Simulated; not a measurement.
System: LiBr, space group P6_3mc (No. 186) (cell built by us, not taken from a database).

The given structure:
```
CELL_PARAMETERS angstrom
4.13198 0.00000 0.00000
-2.06599 3.57840 0.00000
0.00000 0.00000 6.62155
ATOMIC_POSITIONS crystal
Li 0.33333 0.66667 0.99726
Li 0.66667 0.33333 0.49726
Br 0.33333 0.66667 0.37774
Br 0.66667 0.33333 0.87774
```

Calculation: perturbation theory at the zone centre of a relaxed insulator, optical modes (intensities summed over a level), dielectric tensors and Born charges, a negative frequency is imaginary, spin-unpolarised plane waves. Level: PBEsol.

- periodic directions: 3
- potentials: PAW
- wave cutoff: 420 eV
- k mesh: 6×6×4

Predict the infrared spectrum of the zone-centre phonons.

The strongest infrared line is at 295.3 cm⁻¹, followed by 280.4 (52 % of it).

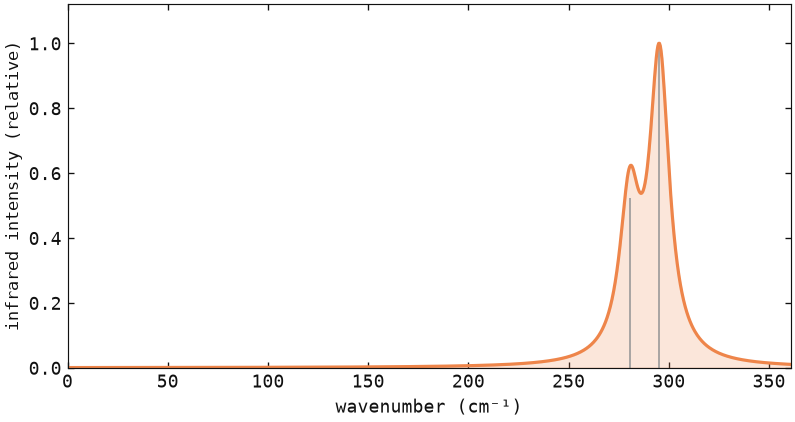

Lines are broadened by Lorentzians of 12 cm⁻¹ full width; the spectrum is scaled to its strongest line. These are zero-field (TO) frequencies; inactive modes don't show.

Cost: the PBEsol phonon run behind this took 31 s (wall time) on 2 threads of Arm Neoverse V2, with a peak memory of 0.6 GiB. The command was `dft run input.yaml --threads 2 --pin off --max-ram 2211MiB --backend cpu --events-out ev --progress --plain --runs-dir out`. The host was shared with other jobs. The program was a development build.
